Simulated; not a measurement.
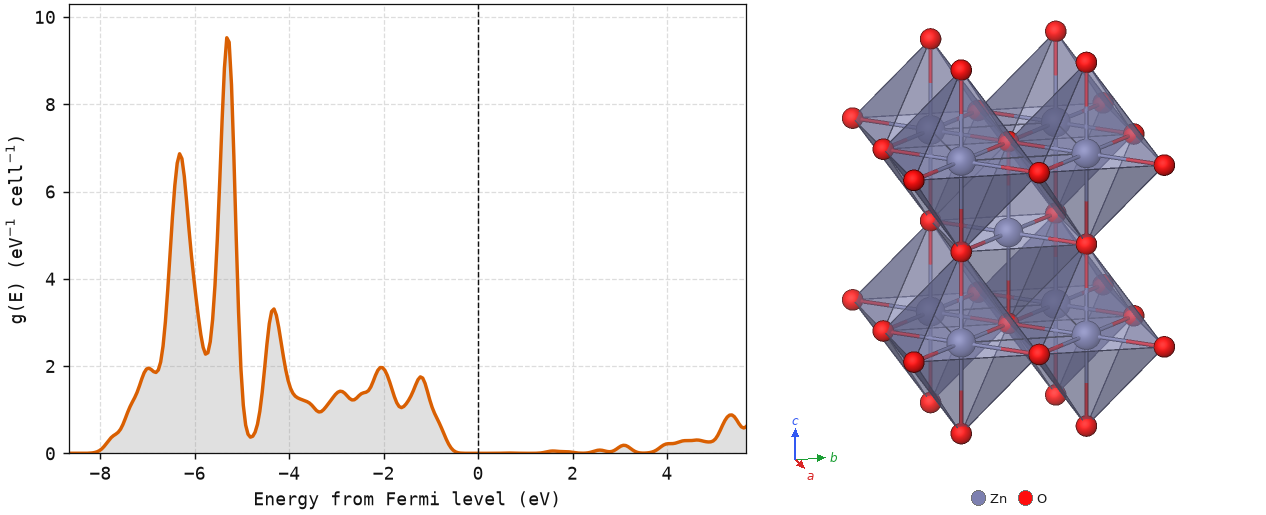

Density of states, beside the structure. Energies are counted from the Fermi level, put mid-gap where there is a gap. The curve is built from the levels of the k mesh with Gaussians 0.3 eV wide, which also blur the band edges.

System: ZnO, space group I4/mmm, 2 atoms in the cell, rocksalt type, uniaxial (x) strain +2.9%.

Space group I4/mmm (No. 139). a = 3.018 Å, b = 3.018 Å, c = 4.393 Å, α = 90.00°, β = 90.00°, γ = 90.00°
```csv
atom,site,symmetry,x,y,z
Zn,2a,4/mmm,0.0000,0.0000,0.0000
O,2b,4/mmm,0.5000,0.5000,0.0000
```

DFT, r2SCAN, plane waves, PAW, no spin polarisation, 10×10×10 k mesh, 500 eV cutoff.

### Metal or insulator, going by the density of states?

There is a gap; over the k points computed it is 1.35 eV (indirect; the smallest direct gap is 2.67 eV).

### How wide is the upper valence band?

The upper group of valence states starts about 7.3 eV under the valence-band top (which lies at −0.7 eV on this axis), with a gap beneath it; it holds about 16 electrons a cell.

The cell is at −5 GPa in this functional.

Time and hardware: the r2SCAN single point behind this (2 atoms in its input) needed 1.2 s (wall time) on 4 threads (processor not recorded). The program was a development build.
